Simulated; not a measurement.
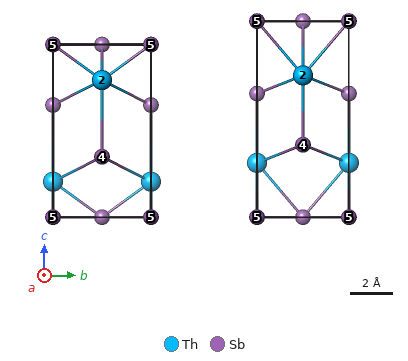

Two geometries of solid ThSb2 (built on the UAs2 type) (coarse preliminary run), drawn at one scale. One is the start of a relaxation, the other its converged end. The picture is a ball-and-stick view of the cell of the calculation, seen along the a axis.

Level of theory: DFT PBEsol, scalar-relativistic, plane waves, PAW. Settings: plane-wave cutoff 420 eV; k-point mesh 4 × 4 × 2; occupations gaussian; smearing width 0.05 eV; no spin polarisation; cell relaxed at fixed volume; force threshold 0.04 eV/Å; at most 40 steps.

Question: Which of the two is the end point?

Answer: The right one is the relaxed one. After 6 accepted moves (7 points after the start) the energy has fallen by 3.748 eV per cell of the calculation. The largest force component goes from 4.3 to 0.023 eV/Å. Pressure: 2.32 GPa at the start and −6.75 GPa at the end. At 1 point the geometry stayed and the basis and grid were re-selected for the new cell (energy shift of 9.2 meV per cell of the calculation at most each time). The largest moves relative to the cell, 0.68 Å, are those of Th atoms. Largest moves by element: Th 0.68 Å, Sb 0.18 Å. The drawn cell changes at constant volume: a = b 4.762 → 4.468 Å (−6.2 %), c 8.395 → 9.534 Å (+13.6 %). Among the contacts that change: Sb–Th 2.942 → 3.458 Å, Sb–Th 3.727 → 3.370 Å, Sb–Th 3.579 → 3.281 Å, Sb–Sb 3.367 → 3.160 Å. Bond angles that change, for instance: Th–Sb–Th 140.4° → 148.7°, Th–Sb–Th 109.8° → 105.6°, Th–Sb–Th 83.4° → 85.8°. The space group stays P4/nmm (No. 129).

Limits of the set-up: the k-point mesh may be coarse for a cell with partly filled bands.

Timing: the PBEsol fixed-volume relaxation behind this (6 atoms in its input) took 11 s (wall time) on 8 threads (processor not recorded). The command was `dft run input.yaml --threads 8 --pin off --max-ram 12288MiB --backend cpu --events-out ev --progress --plain --runs-dir out`. The program was a development build.
